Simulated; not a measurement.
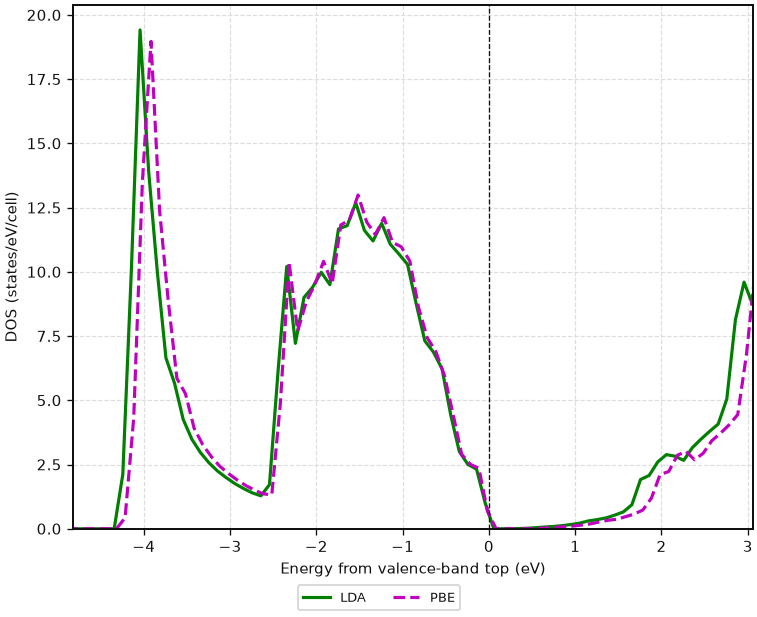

Total densities of states of Cd5Te2Se3, space group I-4m2 (No. 119), 10 atoms in the cell, by two methods on the same cell. Each is counted from its own valence-band top.

Question: What changes from one method to the other?

Answer: LDA gives a gap of 0.11 eV and PBE gives a gap of 0.37 eV.

Settings. LDA: DFT LDA, scalar-relativistic, plane waves, PAW, no spin polarisation, 12×12×12 k mesh, 420 eV cutoff, Gaussian smearing of 0.02 eV. PBE: DFT PBE, scalar-relativistic, plane waves, PAW, no spin polarisation, 12×12×12 k mesh, 420 eV cutoff, Gaussian smearing of 0.02 eV.

The structure is an invented one, so it need not be a known or stable phase. Spin-orbit coupling is left out, which matters for Te.

Wall time of the runs with 10 atoms in the input: LDA single point, 6.2 min; PBE single point, 6.3 min. They ran on 4 threads of AMD EPYC 9R45 (Zen 5). Each time covers all that its run computed. The hosts were shared, and the program was a development build.
